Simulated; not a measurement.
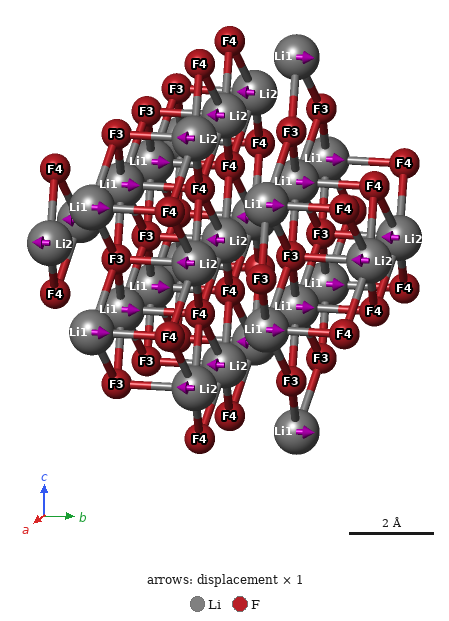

This is a relaxation of solid LiF (built on the TlCl-63 type type). The starting structure is drawn; purple arrows show the displacements (the part carried along by the change of the cell is left out), at their true length.

Style: ball-and-stick. Shown: the atoms within 5.0 Å of the atom that moves most (axes of the conventional cell (2 times the calculation's cell)), slightly off an axis. Lengths and directions refer to the drawn axes.

Level of theory: DFT, PBEsol, plane waves, PAW. (plane-wave cutoff 420 eV; k-point mesh 8 × 8 × 8; occupations fermi dirac; smearing width 0.03 eV; no spin polarisation; cell and atoms relaxed; force threshold 0.01 eV/Å; at most 120 steps)

Which element moves most?

Answer. Lithium: up to 0.45 Å, against 0.06 Å for fluorine.

What did the optimiser do to the structure, and how much energy did it gain?

Answer. The largest moves relative to the cell, 0.45 Å, are those of Li1 and Li2. Li2 goes along −b. By element the largest moves are Li 0.45 Å, F 0.06 Å. Cell: a 2.783 → 2.725 Å (−2.1 %), b 7.962 → 10.404 Å (+30.7 %), c 3.073 → 2.750 Å (−10.5 %). Volume +14.5 %. Among the contacts that change: Li1–Li2 2.368 → 3.536 Å, Li1–F3 2.087 → 1.937 Å, Li1–F4 1.938 → 2.018 Å. Bond angles that change, for instance: F4–Li2–F4 166.7° → 175.6°, Li2–F4–Li2 166.7° → 175.6°, Li1–F4–Li2 96.6° → 87.8°. The space group stays Cmcm (No. 63). After 22 accepted moves (30 points after the start) the energy has fallen by 0.576 eV per cell of the calculation. Largest force component: 1.1 eV/Å at the start, 0.00072 eV/Å at the end. The pressure goes from −2.93 to 0.01 GPa. At 8 points the geometry stayed and the basis and grid were re-selected for the new cell (energy shift of 38.1 meV per cell of the calculation at most each time). The run took 30 s on 2 threads of AMD EPYC 7R13 Processor (Zen 3) (shared host), peak memory 0.58 GiB.
